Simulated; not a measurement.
# Na3Cl: what the fields show

The calculation's input:

```
crystal:
  lattice:
    - [0.0, 3.9512654015, 3.9512654015]
    - [3.9512654015, 0.0, 3.9512654015]
    - [3.9512654015, 3.9512654015, 0.0]
  atoms:
    - { symbol: Na, position: [0.5, 0.5, 0.5] }
    - { symbol: Na, position: [0.25, 0.25, 0.25] }
    - { symbol: Na, position: [0.75, 0.75, 0.75] }
    - { symbol: Cl, position: [0.0, 0.0, 0.0] }
basis:
  ecutwfc: 420
kpoints:
  mp_grid: { grid: [10, 10, 10] }
hamiltonian:
  xc: pbe
scf:
  occupations: { method: gaussian, width: 0.1 }
output:
  forces: true
  stress: true
  eigenvalues: true
  write_density: true
  write_potential: true
  elf: true
  volumetric_format: npy
relax:
  adjacent_minimum: "off"
  f_tol: 0.01
  max_steps: 80
  cell: { stress_tol: 0.05 }
```

Command:

```sh
dft run input.yaml --threads 1 --pin off --max-ram 2560MiB --backend cpu --events-out ev --progress --plain --runs-dir out
```

Below, planes, directions and counts refer to the conventional cell (a = 7.93 Å, b = 7.93 Å, c = 7.93 Å, α = 90.00°, β = 90.00°, γ = 90.00°).

The fields are those of the run's last geometry, not of the input's.

Space group Fm-3m; started from the BiF3 (D0_3)_225 prototype, which need not be the ambient phase.

The calculation used DFT PBE, scalar-relativistic, plane waves, PAW.

The density is the valence pseudo-density of a PAW calculation; it isn't the true density close to the nuclei.

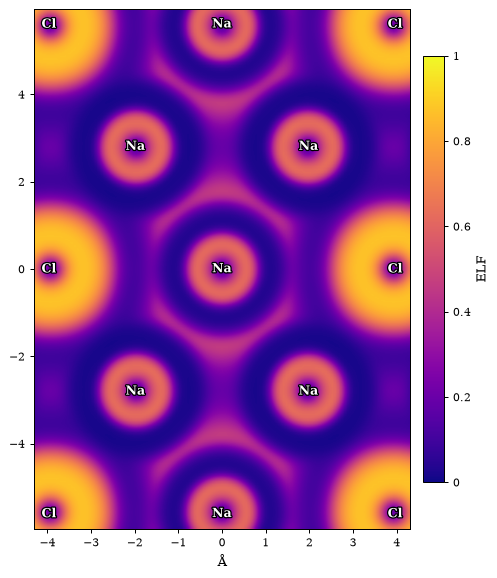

Figure 1. ELF on the (101) plane of the conventional cell.

**Read the bonding off the picture.**

- Atoms in the plane: Na and Cl.
- Na–Cl (3.43 Å): the ELF is about 0.20 at the midpoint and 0 at its lowest between the atoms (no localised pair shows between them).
- The features right at Na lie inside the PAW spheres, where the map follows smoothed inner orbitals and isn't to be read closely.

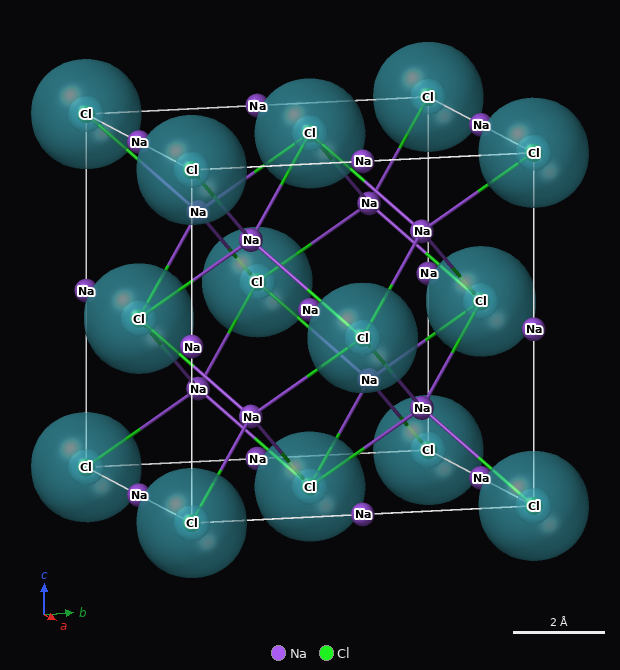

Figure 2. Isosurface of the ELF at 0.7 (cyan), seen slightly off an axis. Only the valence region is drawn (cores and ρ < 0.01 e/Å³ removed). Sticks mark near contacts.

**Where are the electrons localised?**

The ELF exceeds this value in four regions wrapped around Cl (the valence shell of each), counted in one cell of 16 atoms. Regions shared between cells count once.

**Does the calculation make it a metal, or give it a gap?**

It has no gap at the Fermi level at this level of theory.

Cost: the PBE cell relaxation behind this (4 atoms in its input) took 23 s on one thread of Intel Xeon Platinum 8488C (Sapphire Rapids), with a peak memory of 0.47 GiB. The host was shared, and the program was a development build.
